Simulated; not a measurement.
System: Nb, space group Fm-3m (No. 225).

Starting cell:
```cif
data_structure
_symmetry_space_group_name_H-M 'P 1'
_symmetry_Int_Tables_number 1
_cell_length_a 2.9969
_cell_length_b 2.9969
_cell_length_c 2.9969
_cell_angle_alpha 60.000
_cell_angle_beta 60.000
_cell_angle_gamma 60.000
_cell_volume 19.03
loop_
_atom_site_label
_atom_site_type_symbol
_atom_site_fract_x
_atom_site_fract_y
_atom_site_fract_z
_atom_site_occupancy
Nb1 Nb 0.00000 0.00000 0.00000 1
```

Input of one of the runs behind the figure:
```
crystal:
  lattice:
    - [0.0, 2.0905183152, 2.0905183152]
    - [2.0905183152, 0.0, 2.0905183152]
    - [2.0905183152, 2.0905183152, 0.0]
  atoms:
    - { symbol: Nb, position: [0.0, 0.0, 0.0] }
hamiltonian:
  xc: revpbe
  pseudopotentials:
    kind: paw
    paw:
      Nb: "pseudopotentials/Nb.paw"
basis:
  ecutwfc: 420
  fft_grid_basis: typed
kpoints:
  mp_grid: { grid: [14, 14, 14], shift: [0, 0, 0] }
magnetization:
  spin_polarized: false
scf:
  occupations: { method: fermi_dirac, width: 0.1 }
  lower_state_search: "off"
output:
  stress: true
```

Method: plane-wave DFT, scalar-relativistic PAW made under PBE with cores redone for the functional, no dispersion; the given relaxed cell is scaled uniformly, energy at zero smearing counts from the unscaled cell, pressure at the given Fermi-Dirac smearing is positive in compression. Level: revPBE, no spin polarisation.

- wave cutoff: 420 eV
- smearing width: 0.1 eV
- k mesh: 14×14×14

V(given) is 19.03 Å³/atom.

Describe the result: the energy change per atom against V/V(given). The V/V(given) takes the values 0.88, 0.92, 0.96, 1.00, 1.04, 1.08, 1.12.

A third-order Birch–Murnaghan fit gives V0 = 18.99 Å³/atom, B0 = 158 GPa and B′ = 3.7. The energy change per atom is 157 meV at V/V(given) 0.88 and 118 meV at 1.12; the lowest computed point is at V/V(given) 1.00 (0 meV), in a single well.

```tsv
V/V(given)	energy change per atom (meV)
0.88	157
0.92	64
0.96	14
1.00	0
1.04	16
1.08	56
1.12	118
```

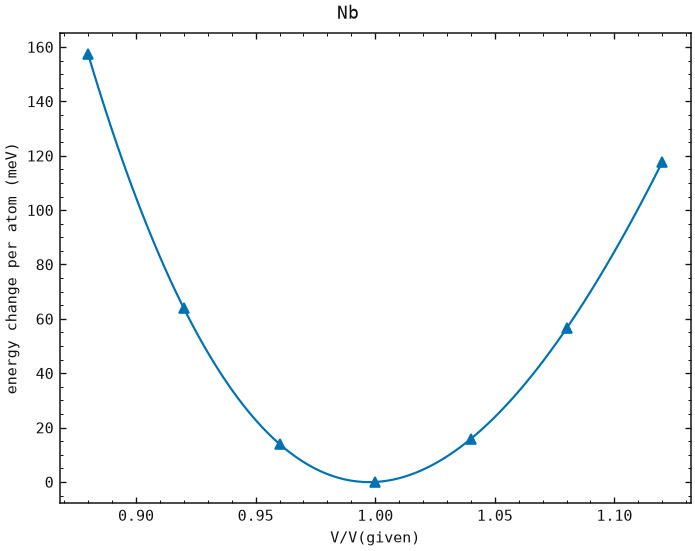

Timing: 7 timed runs behind this (revPBE equation of state) needed 0.57 to 0.73 s of wall time each (median 0.7 s), on 2 threads of Arm Neoverse V2. The hosts were shared, and the program was a development build.
